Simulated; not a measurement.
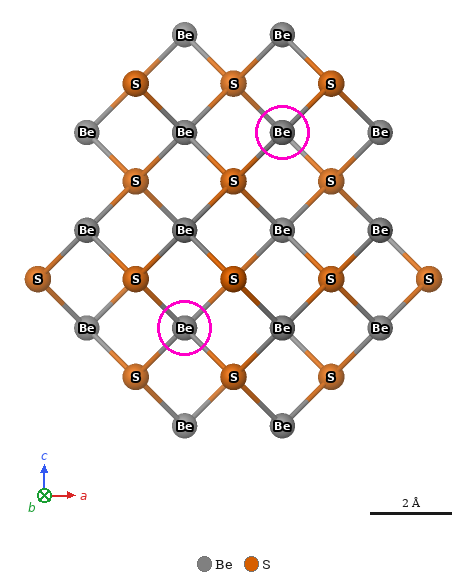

Perfect BeS. The picture is a ball-and-stick view of the atoms within 5.4 Å of one point, seen along the b axis.

The calculation used DFT, PBEsol, PAW, plane waves. Settings: plane-wave cutoff 420 eV; k-point mesh 1 × 1 × 1; mesh shifted by (0.25, 0.25, 0.25); collinear spin. Fermi-Dirac smearing of 0.01 eV. A uniform background neutralises the charged cell. The axes drawn are those of the host's conventional cell.

A beryllium atom is replaced by magnesium and a beryllium atom is taken out (a vacancy), the two sites 5.9 Å apart at the ringed places, in charge state +1. The supercell has 64 sites, and the atoms are relaxed at the host's cell.

Q: How do the neighbours respond?

A: In the host the Be atom has 4 S at 2.09 Å; the Mg atom ends with 4 S at 2.33 to 2.34 Å. Around the empty Be site the host had 4 S at 2.09 Å; after relaxation the nearest atoms are 4 S at 2.05 to 2.19 Å. Of the host's atoms, a sulfur atom moves furthest from its site, by 0.25 Å. The cell's net moment is 1.00 μB.

The relaxed defect, seen from the same direction:

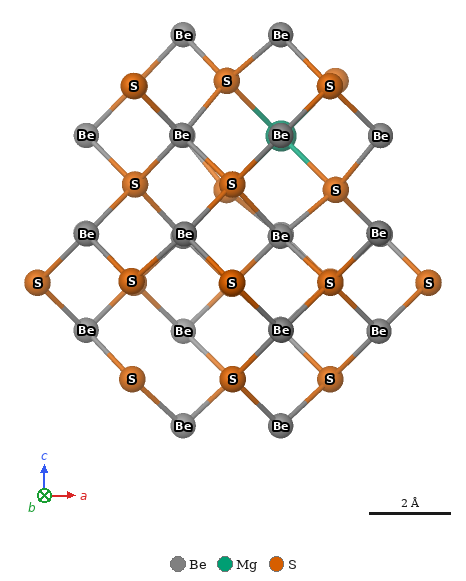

Limits of the set-up: the cell is charged, on a uniform background, and energies carry no finite-size correction.

The PBEsol relaxation behind this (63 atoms in its input) needed 3 min (wall time) on 7 threads of Arm Neoverse V2. Command: `dft run in.yaml --threads 7 --pin off --max-ram 13300MiB --runs-dir r --events-out ev --progress --plain`. The machine was shared with other jobs. The program was a development build.
